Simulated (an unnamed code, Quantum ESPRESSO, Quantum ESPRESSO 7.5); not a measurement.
## black phosphorene, 1 layer in an electric field

How does black phosphorene, 1 layer respond to a gate-like field without added charge?

Program: Quantum ESPRESSO 7.5. Level of theory: plane-wave DFT, vdW-DF-cx, GBRV ultrasoft pseudopotentials made under PBE (geometry and cross-check by the unnamed code with PAW datasets; geometry under PBE). Results are calculated unless marked as measured.

## 1. Starting point

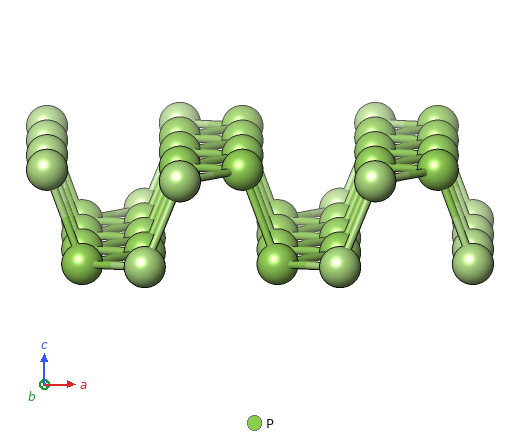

The starting structure, seen nearly edge on (phosphorus green). 2×3×1 cells are drawn. Some periodic images of atoms are drawn too.

The cell holds 4 atoms: 4 P. Cell: a = 4.620 Å, b = 3.300 Å, c = 19.240 Å, α = 90.0°, β = 90.0°, γ = 90.0°. It derives from P. Vacuum lies along c.

## 2. Geometry from the unnamed code

A relaxation in the unnamed code fixes the structure of this slab for the runs on it.

File input.yaml:

```yaml
crystal:
  lattice:
    - [4.62, 0.0, 0.0]
    - [0.0, 3.3, 0.0]
    - [0.0, 0.0, 19.24]
  atoms:
    - { symbol: P, position: [0.09, 0.0, 0.4417879418] }
    - { symbol: P, position: [0.41, 0.5, 0.446985447] }
    - { symbol: P, position: [0.91, 0.0, 0.5582120582] }
    - { symbol: P, position: [0.59, 0.5, 0.553014553] }
kpoints:
  mp_grid: { grid: [8, 8, 1] }
hamiltonian:
  xc: pbe
scf:
  occupations: { method: fermi_dirac, width: 0.05 }
  convergence: { dr2_threshold: 1.0e-08 }
efield:
  axis: 3
  dipole_correction: true
  ramp_position: 0.97
  ramp_width: 0.04
relax:
  f_tol: 0.01
  cell: { fix: [c, alpha, beta] }
output:
  write_potential: true
  write_density: true
  volumetric_format: npy
```

On the command line:

```bash
$ dft run input.yaml --threads 2 --pin off --max-ram 4096MiB --backend cpu --events-out ev --progress --plain --runs-dir out
```

Numbers of over 12 decimals in the logs are rounded to 6 here.

What it wrote:

```text
Warning: relax.cell: scf.convergence.dr2_threshold = 1e-8 eV is looser than the 4e-10 eV advised for a relaxation that steers and ends on the stress (1e-10 eV for each atom of the cell: 4). What an SCF threshold leaves in a stress goes as its square root, and in the free energy as the threshold itself, and one threshold admits the most on a small cell: [figures from the program's tests cut] Set scf.convergence.dr2_threshold to 4e-10 eV or tighter. The threshold is an SCF's pass mark: one that does not reach it within its budget of iterations ends unconverged, or closes short of it on a stop that the run arms, and scf.convergence.dr2_threshold's page says what that costs each kind of run
Engine: dft, aarch64-unknown-linux-gnu
Pseudopotentials: kind: paw
Pseudopotential: P, paw, valence charge 5, recommended cutoff 420 eV (normal), P.paw
Functional definition: PBE
  parameter kappa = 0.804
  parameter beta = 0.066725
  exchange = pbe_x(kappa = kappa, mu = beta*pi^2/3)
  correlation = pbe_c(beta = beta)
Crystal: 4 atoms, lattice volume = 293.333 Å³
Basis set: ecut = 420 eV, 5785 PW (Γ), exchange–correlation on 64×48×270 points (8 copies of the dense FFT grid, shifted against one another)
Bands: 14, of which v1, the nominal top of the filled ones, is band 10 counted from 1 (9 counted from 0)
Symmetry: 2 space group operations
k-points: 25 of 64 (time reversal used)
Non-local potential: P, projectors of the file, l = 0: 2, l = 1: 2, l = 2: 2
PAW form: soft (Blöchl's): semilocal exchange-correlation on the pseudo side does not see the compensation charge
PAW one-centre angular grid: P, 110 points (default); XC on 64 Gauss nodes
Initial density: superposition of atomic densities (neutral atoms: chi_scale 0, normalization atom), corrected by the library's trained network
Initial wavefunctions: pseudopotential atomic-orbital guess
Functional: x = pbe(κ = 0.804, μ = 0.219515), c = pbe(β = 0.066725)
SCF iter   1: F=—  HF=-3022.554012 eV  |F-HF|=—  |Δ(HF+E_count)|=         —  Δρ=1.38e-3  dr2=8.83e-3  ethr=1.77e-3  p=-0.000 e·Å  D=-7.02e-5 V/Å  ΔV_dip=0.00 eV  dr2_dipole=6.62e-8  V_vac-E_F(+/−)=4.48/4.48 eV  ⟨swp⟩=10.1  Hψ=3193  notcnv=0
efield: sawtooth ramp at fractional position 0.9700 (set: `efield.ramp_position`, or a place that a band, a saddle search or an elastic batch's reference lends), width 0.0400; the density the first Hamiltonian is built on has a dipole p = -0.000 e·Å; the dipole correction subtracts the counter field D = -7.02e-5 V/Å, which shifts the + side's vacuum level by +0.00 eV against the − side's; the planar-averaged density in the ramp window peaks in size at 1.1e-5 e/Å³
preconditioner: auto → Resta (q_TF=auto, 1.744 Å⁻¹)  ε∞=2.2  [insulator: Δε(μ)=0.638 eV  Ē_g=8.704 eV  σ=0.050 eV  W_gap=1.00  n_scr=24 (ndim 8)  ℏωp=9.7 eV  f_vac=0.663  D(μ)=0.00/eV (n_scr^D=0)  ε∞_Penn≈2.2  vacuum switching on, ρ_ref=5.5e-3 e/Å³]
SCF iter   2: F=—  HF=-3022.552521 eV  |F-HF|=—  |Δ(HF+E_count)|=   1.49e-3  Δρ=5.98e-4  dr2=8.25e-4  ethr=4.41e-5  p=0.000 e·Å  D=1.54e-5 V/Å  ΔV_dip=-0.00 eV  dr2_dipole=1.05e-7  V_vac-E_F(+/−)=4.56/4.56 eV  ⟨swp⟩=2.4  Hψ=849  notcnv=0
SCF iter   3: F=—  HF=-3022.552600 eV  |F-HF|=—  |Δ(HF+E_count)|=   7.86e-5  Δρ=2.23e-4  dr2=1.30e-4  ethr=4.13e-6  p=-0.000 e·Å  D=-9.11e-5 V/Å  ΔV_dip=0.00 eV  dr2_dipole=5.53e-7  V_vac-E_F(+/−)=4.60/4.60 eV  ⟨swp⟩=2.4  Hψ=554  notcnv=0
SCF iter   4: F=—  HF=-3022.552670 eV  |F-HF|=—  |Δ(HF+E_count)|=   6.99e-5  Δρ=4.60e-5  dr2=2.58e-5  ethr=6.48e-7  p=0.000 e·Å  D=2.70e-4 V/Å  ΔV_dip=-0.01 eV  dr2_dipole=5.41e-6  V_vac-E_F(+/−)=4.62/4.62 eV  ⟨swp⟩=2.6  Hψ=614  notcnv=0
SCF iter   5: F=—  HF=-3022.552667 eV  |F-HF|=—  |Δ(HF+E_count)|=   2.98e-6  Δρ=3.33e-5  dr2=2.34e-5  ethr=1.29e-7  p=-0.000 e·Å  D=-2.79e-4 V/Å  ΔV_dip=0.01 eV  dr2_dipole=5.68e-6  V_vac-E_F(+/−)=4.62/4.62 eV  ⟨swp⟩=2.5  Hψ=510  notcnv=0
SCF iter   6: F=—  HF=-3022.552667 eV  |F-HF|=—  |Δ(HF+E_count)|=   3.83e-7  Δρ=1.50e-5  dr2=3.94e-6  ethr=1.17e-7  p=-0.000 e·Å  D=-1.05e-4 V/Å  ΔV_dip=0.00 eV  dr2_dipole=9.14e-7  V_vac-E_F(+/−)=4.62/4.62 eV  ⟨swp⟩=1.7  Hψ=373  notcnv=0
SCF iter   7: F=—  HF=-3022.552693 eV  |F-HF|=—  |Δ(HF+E_count)|=   2.60e-5  Δρ=3.59e-6  dr2=1.32e-7  ethr=1.97e-8  p=-0.000 e·Å  D=-1.55e-5 V/Å  ΔV_dip=0.00 eV  dr2_dipole=2.01e-8  V_vac-E_F(+/−)=4.62/4.62 eV  ⟨swp⟩=2.1  Hψ=430  notcnv=0
SCF iter   8: F=-3022.552693 eV  HF=-3022.552693 eV  |F-HF|=5.06e-10  |Δ(HF+E_count)|=   1.57e-8  Δρ=9.85e-7  dr2=3.11e-9  ethr=5.00e-11  p=0.000 e·Å  D=2.66e-7 V/Å  ΔV_dip=-0.00 eV  dr2_dipole=6.11e-12  V_vac-E_F(+/−)=4.62/4.62 eV  ⟨swp⟩=9.5  Hψ=2983  notcnv=0
SCF 1 converged in 8 iterations: F = -3022.552693 eV  dr2 = 3.11e-9
  greatest PAW one-centre occupation: 0.815 electrons in one spin orbital (limit 2), on the P atom at site 0 (counted from 0), in its partial waves of l = 0
relax step   1: F+E_penalty+E_count = -3022.55269341 eV  Δ(F+E_penalty+E_count) = +0.000e0 eV  max|allowed force component| = 1.017e0 eV/Å  Δτ_max = 0.0000 Å  P = -0.072 GPa  Ω = 293.333 Å³  fix = [c, alpha, beta]  reactions: c -0.320 GPa; beta +0.092 GPa/rad  (8 SCF iters, accepted)
Crystal: 4 atoms, lattice volume = 295.036 Å³
Basis set: ecut = 420 eV, 5793 PW (Γ), exchange–correlation on 64×48×270 points (8 copies of the dense FFT grid, shifted against one another)
Initial density: handed on by an earlier stage of this run
Initial wavefunctions: those handed on with the density
iter 1 solved again at ethr=4.25e-4 eV; its pass at ethr=3.10e-3 eV (dr2=8.51e-2 eV) is discarded
SCF iter   1: F=—  HF=-3022.591683 eV  |F-HF|=—  |Δ(HF+E_count)|=         —  Δρ=5.04e-3  dr2=8.42e-2  ethr=4.25e-4  p=0.000 e·Å  D=5.17e-7 V/Å  ΔV_dip=-0.00 eV  dr2_dipole=3.27e-12  V_vac-E_F(+/−)=4.63/4.63 eV  ⟨swp⟩=1.8  Hψ=3524  notcnv=0
efield: sawtooth ramp at fractional position 0.9700 (set: `efield.ramp_position`, or a place that a band, a saddle search or an elastic batch's reference lends), width 0.0400; the density the first Hamiltonian is built on has a dipole p = 0.000 e·Å; the dipole correction subtracts the counter field D = 5.17e-7 V/Å, which shifts the + side's vacuum level by -0.00 eV against the − side's; the planar-averaged density in the ramp window peaks in size at 2.5e-7 e/Å³
preconditioner: auto → Resta (q_TF=auto, 1.742 Å⁻¹)  ε∞=2.2  [insulator: Δε(μ)=0.710 eV  Ē_g=8.728 eV  σ=0.050 eV  W_gap=1.00  n_scr=24 (ndim 8)  ℏωp=9.7 eV  f_vac=0.661  D(μ)=0.00/eV (n_scr^D=0)  ε∞_Penn≈2.2  vacuum switching on, ρ_ref=5.5e-3 e/Å³]
[...]
SCF iter   6: F=—  HF=-3022.650527 eV  |F-HF|=—  |Δ(HF+E_count)|=   2.56e-5  Δρ=1.00e-5  dr2=2.28e-6  ethr=8.62e-9  p=0.000 e·Å  D=9.01e-5 V/Å  ΔV_dip=-0.00 eV  dr2_dipole=5.42e-7  V_vac-E_F(+/−)=4.59/4.59 eV  ⟨swp⟩=2.8  Hψ=599  notcnv=0
SCF iter   7: F=—  HF=-3022.650527 eV  |F-HF|=—  |Δ(HF+E_count)|=   2.41e-7  Δρ=3.90e-6  dr2=2.13e-7  ethr=8.62e-9  p=-0.000 e·Å  D=-2.44e-5 V/Å  ΔV_dip=0.00 eV  dr2_dipole=4.09e-8  V_vac-E_F(+/−)=4.59/4.59 eV  ⟨swp⟩=2.0  Hψ=430  notcnv=0
SCF iter   8: F=-3022.650527 eV  HF=-3022.650527 eV  |F-HF|=2.04e-9  |Δ(HF+E_count)|=   1.64e-8  Δρ=1.22e-6  dr2=5.56e-9  ethr=5.00e-11  p=-0.000 e·Å  D=-2.38e-6 V/Å  ΔV_dip=0.00 eV  dr2_dipole=5.19e-10  V_vac-E_F(+/−)=4.59/4.59 eV  ⟨swp⟩=9.8  Hψ=2983  notcnv=0
SCF 3 converged in 8 iterations: F = -3022.650527 eV  dr2 = 5.56e-9
  greatest PAW one-centre occupation: 0.810 electrons in one spin orbital (limit 2), on the P atom at site 0 (counted from 0), in its partial waves of l = 0
relax step   3: F+E_penalty+E_count = -3022.65052670 eV  Δ(F+E_penalty+E_count) = -8.622e-2 eV  max|allowed force component| = 1.363e-1 eV/Å  Δτ_max = 0.0771 Å  P = +0.006 GPa  Ω = 293.945 Å³  energy of the carried Pulay correction = -2.055e-5 eV  fix = [c, alpha, beta]  reactions: c -0.042 GPa; beta -0.184 GPa/rad  (8 SCF iters, accepted)
[...]
relax step   4: F+E_penalty+E_count = -3022.65448927 eV  Δ(F+E_penalty+E_count) = -3.963e-3 eV  max|allowed force component| = 5.793e-3 eV/Å  Δτ_max = 0.0175 Å  P = +0.005 GPa  Ω = 294.100 Å³  energy of the carried Pulay correction = -2.574e-5 eV  fix = [c, alpha, beta]  reactions: c +0.003 GPa; beta +0.003 GPa/rad  (7 SCF iters, accepted)
Initial wavefunctions: pseudopotential atomic-orbital guess (no wavefunctions were taken with the density)
iter 1 solved again at ethr=2.51e-6 eV; its pass at ethr=3.10e-3 eV (dr2=5.02e-4 eV) is discarded
SCF iter   1: F=—  HF=-3022.654500 eV  |F-HF|=—  |Δ(HF+E_count)|=         —  Δρ=1.54e-6  dr2=3.18e-9  ethr=2.51e-6  p=0.000 e·Å  D=2.02e-6 V/Å  ΔV_dip=-0.00 eV  dr2_dipole=2.88e-10  V_vac-E_F(+/−)=4.59/4.59 eV  ⟨swp⟩=3.2  Hψ=4151  notcnv=0
efield: sawtooth ramp at fractional position 0.9700 (set: `efield.ramp_position`, or a place that a band, a saddle search or an elastic batch's reference lends), width 0.0400; the density the first Hamiltonian is built on has a dipole p = 0.000 e·Å; the dipole correction subtracts the counter field D = 2.02e-6 V/Å, which shifts the + side's vacuum level by -0.00 eV against the − side's; the planar-averaged density in the ramp window peaks in size at 1.2e-7 e/Å³
eigensolver tolerance schedule: the retry pair's looser diagonalisation over-reported the residual by 158056.28 of it (diagonalisation noise at an unbounded share of the residual, at the tolerance the schedule requests for it); recorded, not acted on — ethr = c·dr2/N_el stays at c = 1.0e-1
preconditioner: auto → Resta (q_TF=auto, 1.743 Å⁻¹)  ε∞=2.2  [insulator: Δε(μ)=0.901 eV  Ē_g=8.754 eV  σ=0.050 eV  W_gap=1.00  n_scr=24 (ndim 8)  ℏωp=9.7 eV  f_vac=0.661  D(μ)=0.00/eV (n_scr^D=0)  ε∞_Penn≈2.2  vacuum switching on, ρ_ref=5.6e-3 e/Å³]
SCF iter   2: F=—  HF=-3022.654512 eV  |F-HF|=—  |Δ(HF+E_count)|=   1.21e-5  Δρ=9.63e-7  dr2=3.49e-9  ethr=1.59e-11  p=-0.000 e·Å  D=-2.33e-6 V/Å  ΔV_dip=0.00 eV  dr2_dipole=3.92e-10  V_vac-E_F(+/−)=4.59/4.59 eV  ⟨swp⟩=15.8  Hψ=3741  notcnv=0
SCF iter   3: F=-3022.654513 eV  HF=-3022.654513 eV  |F-HF|=5.96e-7  |Δ(HF+E_count)|=   3.93e-7  Δρ=6.36e-7  dr2=6.60e-10  ethr=1.59e-11  p=0.000 e·Å  D=7.11e-7 V/Å  ΔV_dip=-0.00 eV  dr2_dipole=2.27e-11  V_vac-E_F(+/−)=4.59/4.59 eV  ⟨swp⟩=7.5  Hψ=2271  notcnv=0
SCF 5 converged in 3 iterations: F = -3022.654513 eV  dr2 = 6.60e-10
relax step   5: F+E_penalty+E_count = -3022.65451348 eV  Δ(F+E_penalty+E_count) = -2.421e-5 eV  max|allowed force component| = 5.783e-3 eV/Å  Δτ_max = 0.0000 Å  P = +0.006 GPa  Ω = 294.100 Å³  fix = [c, alpha, beta]  reactions: c +0.002 GPa; beta +0.003 GPa/rad  stress off target by 1.25e-2 GPa on what of the cell is left free  SCF on the basis re-selected at this cell (its energy is not comparable with the rows above)  (3 SCF iters)
basis re-selected at this cell: Δ(F+E_penalty+E_count) = -2.421e-5 eV, ΔP = +0.000 GPa vs the last step (what re-selecting the basis moved, of the pressure what is left beyond the Pulay correction that the steps carried, after the strain that the cell walked since its last selection, with what the two solves' SCF thresholds leave and, on support functions, any second-order correction that the steps lacked; it is no m [...]
WARN: The input density's exchange-correlation potential varies sharply where the density is thin. Do not read a vacuum level from v_tot or v_xc, or from such a field of the output density. On a cell that repeats whose density bears no net charge and no dipole along the vacuum's axis use v_es (v_loc + v_h of the components); under efield.dipole_correction with no amplitude use v_es + v_field, which holds any external [...]
SCF converged after 3 iterations
Free energy (F): -3022.654513 eV
Harris-Foulkes:  -3022.654513 eV  (|F-HF|=5.96e-7)
Internal energy: -3022.654508 eV  (E = F + TS)
E sigma→0 (E₀):  -3022.654511 eV
Entropy (-TS):   -0.000005 eV (-0.001 meV/atom)
Fermi energy:    -1.446098 eV
Dipole field:    D = -0.000005 V/Å  (p = -0.000007 e·Å, saw-weighted, corrected)
Work function:   Φ+ = 4.5875 eV   Φ− = 4.5875 eV
Levels:          The Fermi level and band energies are counted from a zero that moves with the ramp; work functions are not
--- Per-component energies (eV) ---
  E_band       = -160.559286
  E_kinetic    = 278.567058
  E_local      = -4937.724864  (includes V_loc(G=0)·N_el)
  E_nonlocal   = 135.534931
  E_hartree    = 2316.893093
  E_xc         = -244.210508
  E_vxc        = -240.625601  (∫ρ·V_xc dr)
  E_paw        = -2277.292849  (= ΣΔE_a)
  E_vpaw       = -30.096452  (= ΣTr[D̂ρ^β])
  E_aug_tail   = 0.000013  (compensation charges beyond the density's cutoff)
  E_efield     = 0.000000  (sawtooth field / dipole correction)
  E_vefield    = 0.000018  (∫n·V_field dr)
  E_ewald      = 1705.578619
  E_smearing   = -0.000005  (= −TS)
  E_closure    = 0.000000  (closes the sum)
  Σ components = -3022.654513   (vs F -3022.654513, Δ=0.00e0)
--- Forces (eV/Å), atoms counted from 1 ---
  atom   1  P     -0.00330577    -0.00000000    -0.00152650
  atom   2  P      0.00578336     0.00000000    -0.00074300
  atom   3  P      0.00329516     0.00000000     0.00152747
  atom   4  P     -0.00577262    -0.00000000     0.00074383
  max |Σ_I F_I| component: 1.79e-6 eV/Å
--- Stress (GPa, compression-positive) ---
        0.002169      -0.000000      -0.002838
       -0.000000       0.012456       0.000000
       -0.002838       0.000000       0.002480
  P = ⅓ Tr σ = 0.0057 GPa (0.057 kbar)
--- Band table (eV; the first three rows and the last of 25) ---
  k-point 0: bands = [... 6 lower, -5.2182, -3.6477, -3.5507, -1.9083, -1.0074, -0.2719, 0.7435, 1.3879]
  k-point 1: bands = [... 6 lower, -6.1332, -4.5302, -3.4861, -1.9587, -0.8353, 0.4989, 1.1618, 1.9851]
  k-point 2: bands = [... 6 lower, -5.7505, -5.0062, -3.4982, -2.3202, -0.6314, -0.3500, 1.4587, 1.5898]
  k-point 24: bands = [... 6 lower, -6.4502, -6.4497, -3.0060, -3.0049, 0.4644, 0.4664, 1.8914, 1.8919]
--- Relaxed structure (4 steps of the walk, 4 accepted, 1 SCFs on fresh bases) ---
  F+E_penalty+E_count = -3022.65451348 eV   max|allowed force component| = 5.783e-3 eV/Å   (the final SCF, on the basis selected at the relaxed cell)
  cell:  # Å, volume = 294.0999 Å³
    - [4.628921, -1.3403190384034112e-18, 0]
    - [-9.573707417167221e-19, 3.302251, 0]
    - [0, 0, 19.24]
  atoms:
    - { symbol: P, position: [0.089011, 1.5364377300667201e-19, 0.445255] }
    - { symbol: P, position: [0.410893, 0.500000, 0.445253] }
    - { symbol: P, position: [0.910989, -1.5365596780909176e-19, 0.554745] }
    - { symbol: P, position: [0.589107, 0.500000, 0.554747] }
```

It took 20 s on 2 threads of Arm Neoverse V2, shared host; peak memory 0.45 GiB; 39 s of CPU time.

Relaxation path:

```csv
step,energy less that of the first step (eV),largest force component (eV/Å),pressure (GPa),volume (Å³)
1,0.0000,1.0166,-0.07,293.33
2,-0.0116,0.5662,-0.05,295.04
3,-0.0978,0.1363,0.01,293.95
4,-0.1018,0.0058,0.01,294.10
5*,-0.1018,0.0058,0.01,294.10
```

Relaxation steps marked * repeat the geometry before them on a plane-wave basis chosen anew for their cell, so energy and pressure can jump there.

Forces are held to the 2 operations that the run works with; a distortion that breaks them can't arise in this run.

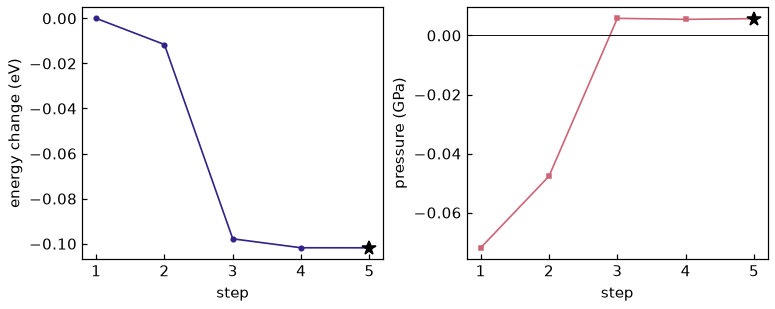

Energy and pressure along the relaxation. Stars mark steps on a basis chosen anew.

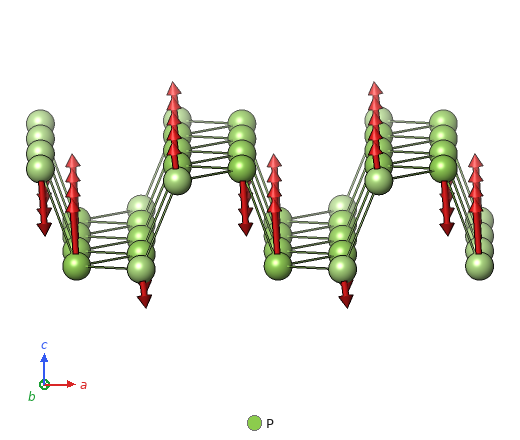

Displacements in the relaxation, exaggerated, measured against the changing cell; the longest in the cell stands for 0.07 Å. 2×3×1 cells are drawn. Some periodic images of atoms are drawn too.

```csv
cell as run,before,after,change
a (Å),4.620,4.629,+0.2 %
b (Å),3.300,3.302,+0.1 %
```

The atoms that moved most (Å, along periodic axes as changes of fractional coordinates times the final cell, across vacuum about the mean position):

```csv
atom,dx,dy,dz,length
P3,0.005,0.000,-0.067,0.067
P1,-0.005,0.000,0.067,0.067
P4,-0.004,0.000,0.033,0.034
P2,0.004,0.000,-0.033,0.034
```

The relaxed structure:

```xyz
4
Lattice="4.6289 0.0000 0.0000 0.0000 3.3023 0.0000 0.0000 0.0000 19.2400" Properties=species:S:1:pos:R:3
P     0.4120    0.0000    8.5667
P     1.9020    1.6511    8.5667
P     4.2169    0.0000   10.6733
P     2.7269    1.6511   10.6733
```

Read from the output:

- free energy: -3022.6545 eV
- Fermi energy: -1.446 eV
- gap by band count: 0.9009 eV
- symmetry operations: 2
- dipole along the normal: -7.43e-6 e·Å
- vacuum level at the upper face over a Fermi level inside the gap: 4.588 eV
- vacuum level at the lower face over a Fermi level inside the gap: 4.587 eV

[end of part 1 of 7]

[Logs are printed without paths, hosts, clocks, repeated set-up lines and the standing remarks that a program may print on its own settings, such as how far it seeks lower states.]

[Hosts, paths, dates, database ids (printed as entryN), source tags and the programs' standing remarks are cut or masked in the printed files.]

[Maps of the electrostatic potential energy from the unnamed code leave out the sawtooth potential of an applied field or a dipole correction, so their vacuum need not be flat; planar profiles and work functions include it.]
